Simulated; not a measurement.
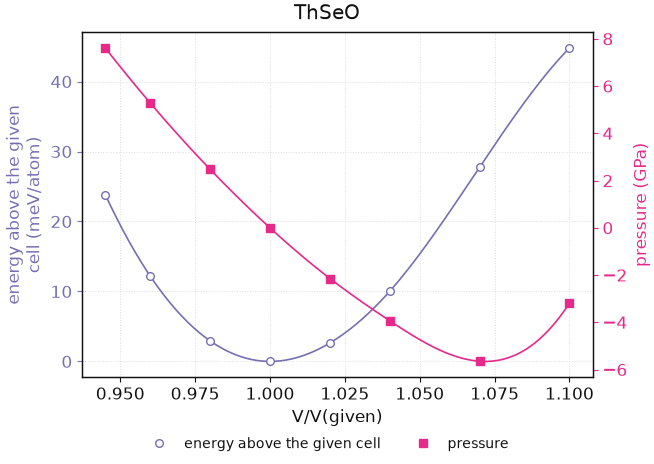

Plotted: energy above the given cell and pressure against V/V(given) for ThSeO, space group P4/nmm (No. 129) (cell built by us, not taken from a database).

The given structure:
```xyz
6
Lattice="4.0387 0.0000 0.0000 0.0000 4.0387 0.0000 0.0000 0.0000 7.1030" Properties=species:S:1:pos:R:3 pbc="T T T"
Th    2.0193    0.0000    1.3316
Th    0.0000    2.0193    5.7714
O     0.0000    0.0000    0.0000
O     2.0193    2.0193    0.0000
Se    2.0193    0.0000    4.5201
Se    0.0000    2.0193    2.5829
```

How it was computed, with an electronic-structure code: plane-wave density functional theory, PAW datasets, Gaussian smearing 0.05 eV: equation of state, the given cell scaled in volume with shape and atoms relaxed at each volume (as far as symmetry leaves them free). Level: PBE, no spin polarisation.

- PAW set: soft_2
- wave cutoff: 420 eV
- k mesh: 8×8×4

V(given) is 19.31 Å³/atom.

Where is the energy above the given cell lowest, and are there other minima?

The lowest computed point is at V/V(given) 1.000 (0.00 meV/atom), and no other minimum shows.

What does the pressure do across the range?

It goes from 7.6 GPa at V/V(given) 0.945 to −3.2 GPa at 1.100, not monotonically, with a low of −5.6 GPa at 1.070, and changes sign near 1.000.

Note: no fit given, since scatter or the place of the minimum failed its tests.

The computed values:

| V/V(given) | energy above the given cell (meV/atom) | pressure (GPa) |
| --- | --- | --- |
| 0.945 | 23.82 | 7.6 |
| 0.960 | 12.19 | 5.3 |
| 0.980 | 2.93 | 2.5 |
| 1.000 | 0.00 | 0.0 |
| 1.020 | 2.64 | −2.1 |
| 1.040 | 10.04 | −3.9 |
| 1.070 | 27.77 | −5.6 |
| 1.100 | 44.80 | −3.2 |

Wall time of the runs with 6 atoms in the input, where recorded: PBE fixed-volume relaxation (7 runs), 13 to 38 s each; PBE single point, 23 s. They ran on 4 threads of Arm Neoverse V2. Launch command: `dft run input.yaml --threads 4 --pin off --max-ram 6144MiB --backend cpu --events-out ev --progress --plain --runs-dir out`. Each time covers all that its run computed. The hosts were shared, and the program was a development build.
